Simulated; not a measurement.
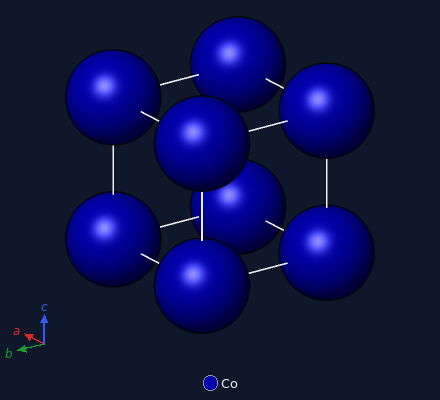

Co (Pm-3m, No. 221): a calculation's starting geometry; the starting structure was generated, so it need not be a known form of this composition.

Space group Pm-3m (No. 221). a = 2.306 Å, b = 2.306 Å, c = 2.306 Å, α = 90.00°, β = 90.00°, γ = 90.00°
| atom | site | symmetry | x | y | z |
| --- | --- | --- | --- | --- | --- |
| Co | 1a | m-3m | 0.0000 | 0.0000 | 0.0000 |

### What will a map of the projected electrostatic potential along [110] show? Computed as the sum of neutral-atom potentials (tabulated electron scattering factors, B = 0.3 Å²) projected along the beam and smoothed by 0.25 Å; brighter is more positive. The display is stretched by a gamma of 0.6; percentages refer to the linear signal.

The columns repeat on a rectangular net of 1.63 × 2.31 Å (plane group p2mm). All columns are alike (Co). The shortest distance between visible columns is 1.63 Å in projection. Along the beam the structure repeats every 3.26 Å (by the cell; the image doesn't show it).

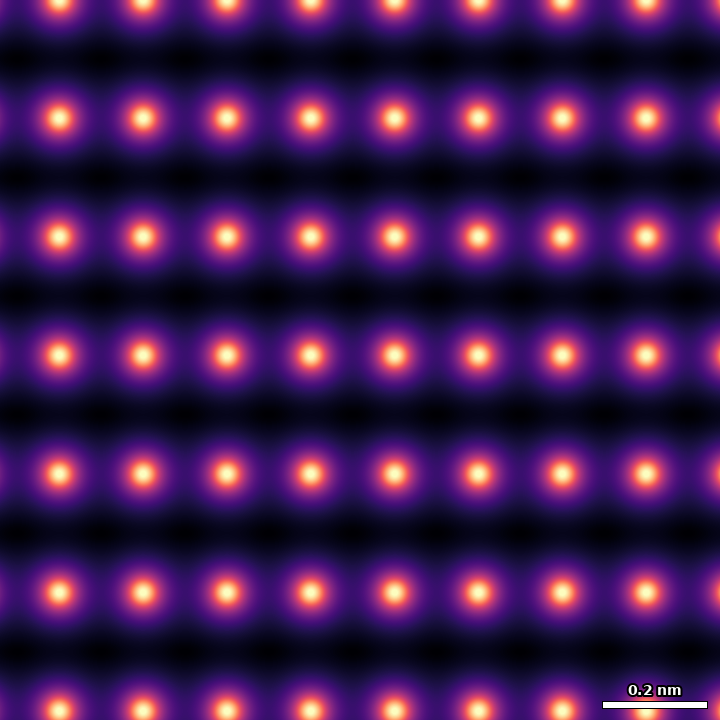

The simulated image.

### What mean inner potential do neutral atoms give for this crystal?

About 27 V (the sum of the forward scattering factors over the cell volume; bonding usually lowers the true value).

Time and hardware: the run behind this took 2 s on 2 threads (processor not recorded). The program was a development build.
